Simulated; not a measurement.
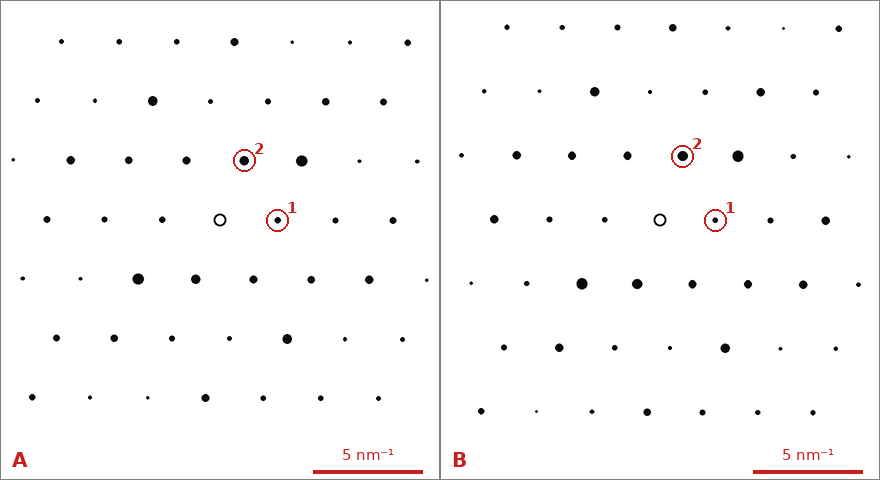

Kinematic electron diffraction patterns (200 kV, B = 0.5 Å², same scale) along [010] of the run's own cell, for the start and the end of one relaxation of TiGe2 with DFT PBE, scalar-relativistic, plane waves, PAW. k mesh 14×14×14. The start is a generated model structure, and the relaxation ends in the nearest stationary point of its symmetry, not necessarily the ground state. Spot 1 is -1 0 0 and spot 2 is -1 0 1 in both.

Start structure:

```yaml
crystal:
  lattice:
    - [-2.07657, 2.44646, 2.91441]
    - [2.07657, -2.44646, 2.91441]
    - [2.07657, 2.44646, -2.91441]
  atoms:
    - { symbol: Ti, position: [0.00000, 0.00000, 0.00000] }
    - { symbol: Ge, position: [0.71790, 0.21790, 0.50000] }
    - { symbol: Ge, position: [0.28210, 0.78210, 0.50000] }
```

Which pattern belongs to the start structure, and which to the relaxed one?

A is the start: its cell gives d(1) = 3.748 Å, d(2) = 3.382 Å and an angle of 68.1°. B is the relaxed structure, with d(1) = 3.911 Å (+4.4 %), d(2) = 3.187 Å (-5.8 %) and 70.7°.

Name reflections whose intensity changes strongly on relaxation.

3 0 0 goes from 16 to 31 % of the strongest spot; 1 0 0 goes from 11 to 6 % of the strongest spot.

Summarise the relaxation behind the change.

The volume changed by -1.9 % to 19.36 Å³ an atom; with the mean shift removed, the atoms moved by up to 0.11 Å relative to the cell; the space group stayed Immm (No. 71); the free energy fell by 7.9 meV an atom. Relaxed cell: a = 4.397 Å, b = 4.397 Å, c = 4.397 Å, α = 129.82°, β = 109.51°, γ = 91.47°.

Time and hardware: the PBE cell relaxation behind this (3 atoms in its input) took 9.4 min of wall time on one thread of Intel Xeon Platinum 8259CL (Skylake/Cascade Lake), with a peak memory of 0.81 GiB. Command: `dft run input.yaml --threads 1 --pin off --max-ram 2560MiB --backend cpu --events-out ev --progress --plain --runs-dir out`. The host was shared with other jobs. The program was a development build.
